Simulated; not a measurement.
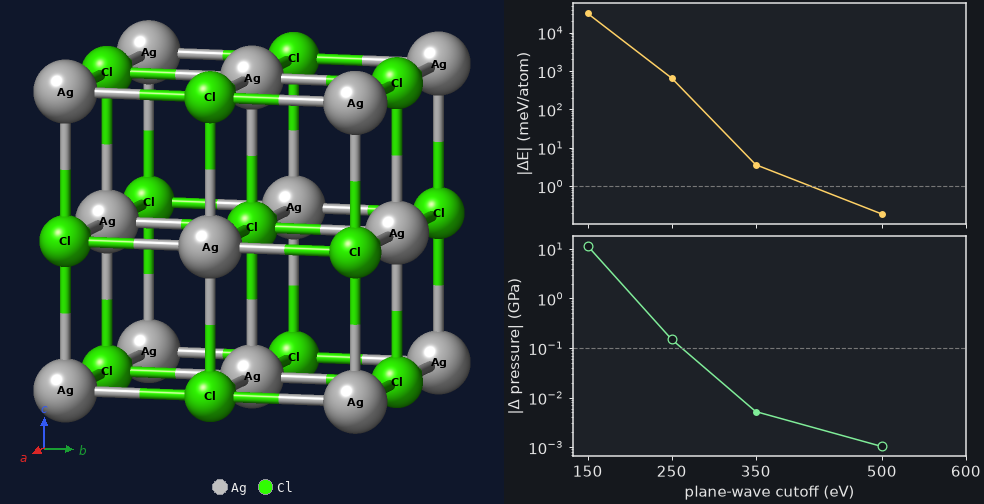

Beside the plot: the structure in its conventional cell.

One cell, run at 5 values of the plane-wave cutoff (density cutoff scaled with it).
AgCl (Fm-3m, 2 atoms in the cell); DFT, PBE, PAW with the program's default frozen-core files, scalar-relativistic; 12×12×12 k-mesh, Fermi–Dirac smearing of 0.08 eV.
ΔE is the free energy less its value at the largest setting, 600 eV.
Dashed lines or grey bands mark the tolerance: 1 meV/atom and 0.1 GPa.
On logarithmic panels, open markers lie below the reference value and filled ones above.
The pressure holds the program's Pulay correction for the finite basis; without it, low cutoffs would be much further off.

What is enough for the free energy to 1 meV/atom?

Answer. The free energy is within 1 meV/atom of the largest setting's value from 500 eV on. It is off by 32000 meV/atom at 150 eV, 650 meV/atom at 250 eV and 3.6 meV/atom at 350 eV (always above it). The smaller bases give higher energies, which fall towards the limit as the basis grows.

How does the pressure behave (tolerance 0.1 GPa)?

Answer. The pressure is within 0.1 GPa of the largest setting's value from 350 eV on. It is off by 11 GPa at 150 eV and 0.15 GPa at 250 eV.

Timing: 5 timed runs behind this (inputs of 2 atoms) took 1.5 to 2.5 s of wall time each (median 1.8 s), on one thread (processor not recorded). The program was a development build.
